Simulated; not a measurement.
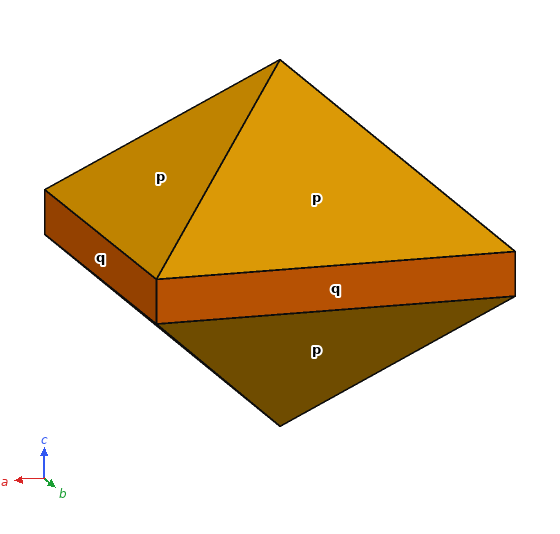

Crystal habit computed by the BFDH rule (growth rate of a face proportional to 1/d, systematic absences taken into account). This is a geometric estimate, not an energy calculation. Faces of one form share a colour. Cell of ThSiO₄: space group I4_1/amd (No. 141), a = 7.151 Å, b = 7.151 Å, c = 6.327 Å, α = 90.00°, β = 90.00°, γ = 90.00°. Origin: the end point of a relaxation with DFT, PAW plane waves, r2scan; the starting structure was generated, so it need not be a known form of this composition. Forms under 0.4 % of the area are left out.

Question: Index the forms that can be seen.

Answer: yellow (p): {101} (d = 4.74 Å, 84 % of the area); orange (q): {200} (d = 3.58 Å, 16 % of the area).

The run behind this (12 atoms in its input) took 2.3 min on 2 threads of Intel Xeon Platinum 8259CL (Skylake/Cascade Lake), with a peak memory of 1 GiB. The host was shared, so the time is rough. The program was a development build.
